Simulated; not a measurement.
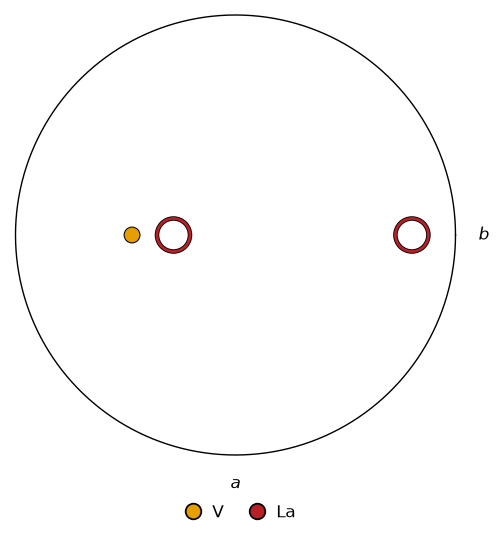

For LaVO4, coordinates from a relaxation with DFT, PAW plane waves, lda; the starting structure was generated, so it need not be a known form of this composition: directions from one oxygen atom at (0, 0.178, 0.332) to its bonded neighbours, in stereographic projection down c (filled: above the plane of the page or in it, open: below). Geometry calculated from the standardised cell; symmetry tolerance 0.002 Å.

Neighbours are counted up to 2.18 Å for V, 3.10 Å for La.

```yaml
crystal:
  lattice:
    - [7.35328, 0.00000, 0.00000]
    - [0.00000, 7.35328, 0.00000]
    - [0.00000, 0.00000, 6.44380]
  atoms:
    - { symbol: O, position: [0.00000, 0.17803, 0.33178] }
    - { symbol: O, position: [0.32197, 0.00000, 0.08178] }
    - { symbol: O, position: [0.50000, 0.32197, 0.83178] }
    - { symbol: O, position: [0.67803, 0.00000, 0.08178] }
    - { symbol: O, position: [0.50000, 0.82197, 0.41822] }
    - { symbol: O, position: [0.32197, 0.50000, 0.16822] }
    - { symbol: O, position: [0.50000, 0.17803, 0.41822] }
    - { symbol: O, position: [0.17803, 0.00000, 0.66822] }
    - { symbol: V, position: [0.00000, 0.00000, 0.50000] }
    - { symbol: V, position: [0.50000, 0.00000, 0.25000] }
    - { symbol: La, position: [0.00000, 0.00000, 0.00000] }
    - { symbol: La, position: [0.00000, 0.50000, 0.25000] }
    - { symbol: O, position: [0.50000, 0.67803, 0.83178] }
    - { symbol: O, position: [0.82197, 0.50000, 0.58178] }
    - { symbol: O, position: [0.00000, 0.82197, 0.33178] }
    - { symbol: O, position: [0.17803, 0.50000, 0.58178] }
    - { symbol: O, position: [0.00000, 0.32197, 0.91822] }
    - { symbol: O, position: [0.82197, 0.00000, 0.66822] }
    - { symbol: O, position: [0.00000, 0.67803, 0.91822] }
    - { symbol: O, position: [0.67803, 0.50000, 0.16822] }
    - { symbol: V, position: [0.50000, 0.50000, 0.00000] }
    - { symbol: V, position: [0.00000, 0.50000, 0.75000] }
    - { symbol: La, position: [0.50000, 0.50000, 0.50000] }
    - { symbol: La, position: [0.50000, 0.00000, 0.75000] }
```

Q: How many neighbours are there, and at what angles?

A: 3: 1 V at 1.70 Å, 1 La at 2.43 Å, 1 La at 2.51 Å. Angles between bonds: 98° (1×), 109° (1×), 153° (1×).

Q: What is the site's symmetry in the crystal?

A: Point group m (Cs), order 2: one mirror plane. In I4₁/amd, No. 141, origin choice 1 this is Wyckoff position 16h.

The run behind this (12 atoms in its input) took 93 s on 2 threads of Arm Neoverse V2, with a peak memory of 0.55 GiB. The command was `dft run input.yaml --threads 2 --pin off --max-ram 2560MiB --backend cpu --events-out ev --progress --plain --runs-dir out`. The host was shared, and the program was a development build.
